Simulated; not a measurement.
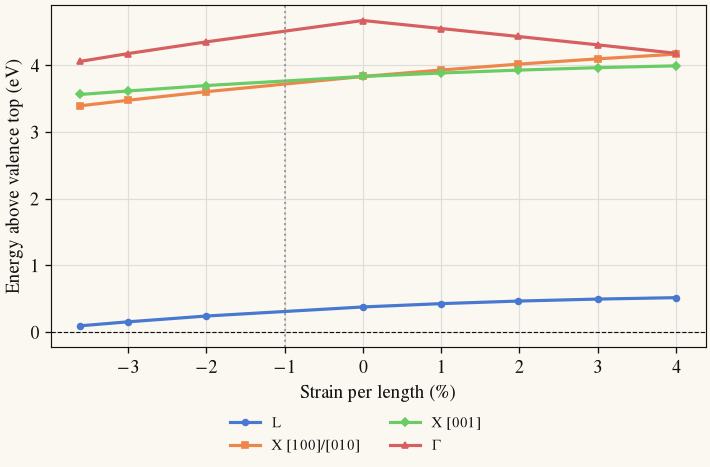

Lowest conduction level at each named k point, counted from the valence-band top at L. One run is left out (dotted line).

System: rocksalt PbSe, space group Fm-3m, 2 atoms in the primitive cell, relaxed with r2SCAN; unstrained, cubic a = 6.177 Å. The cell is strained biaxially in the xy plane; the length along z is relaxed again with r2SCAN. Points keep the names of the unstrained cell; those that the strain makes unlike carry their directions on the cubic axes x, y, z. Method: PBE, built-in PAW set, no spin polarisation, no spin-orbit coupling, 8×8×8 k mesh, 420 eV cutoff, Fermi-Dirac smearing of 0.02 eV.

| strain | L (eV) | X [100]/[010] (eV) | X [001] (eV) | Γ (eV) |
| --- | --- | --- | --- | --- |
| −3.61 % | 0.09 | 3.39 | 3.56 | 4.06 |
| −3 % | 0.15 | 3.47 | 3.61 | 4.17 |
| −2 % | 0.24 | 3.60 | 3.69 | 4.35 |
| 0 % | 0.37 | 3.83 | 3.83 | 4.67 |
| +1 % | 0.42 | 3.93 | 3.88 | 4.55 |
| +1.98 % | 0.46 | 4.01 | 3.92 | 4.43 |
| +3 % | 0.49 | 4.09 | 3.96 | 4.30 |
| +4 % | 0.51 | 4.16 | 3.99 | 4.18 |

> What does the missing run, at −1 %, give?

Fits through the other points give 0.31 eV at L, 3.72 eV at X [100]/[010], 3.77 eV at X [001] and 4.51 eV at Γ (parabolas). The run itself gives 0.31, 3.72, 3.77 and 4.51 eV, within 0.01 eV of the estimates.

> How does the strain split the X points of the conduction band?

Unstrained, the X points are equivalent. At +4 % the lowest conduction level is 3.99 eV at X [001] and 4.16 eV at X [100]/[010] above the valence top, a splitting of 0.18 eV, or 44 meV for each 1 % of strain on average.

Spin-orbit coupling is left out, which matters for Pb and Se and can close so small a gap.

Run times: 9 timed runs behind this (PBE single point; inputs of 2 atoms) took 0.75 to 8 s of wall time each (median 1.6 s), on 2 to 4 threads of AMD EPYC 7R13 (Zen 3), where recorded. Launch command of the longest: `dft run input.yaml --threads 2 --pin off --max-ram 2211MiB --backend cpu --events-out ev --progress --plain --runs-dir out`. Some hosts were shared, and the program was a development build.
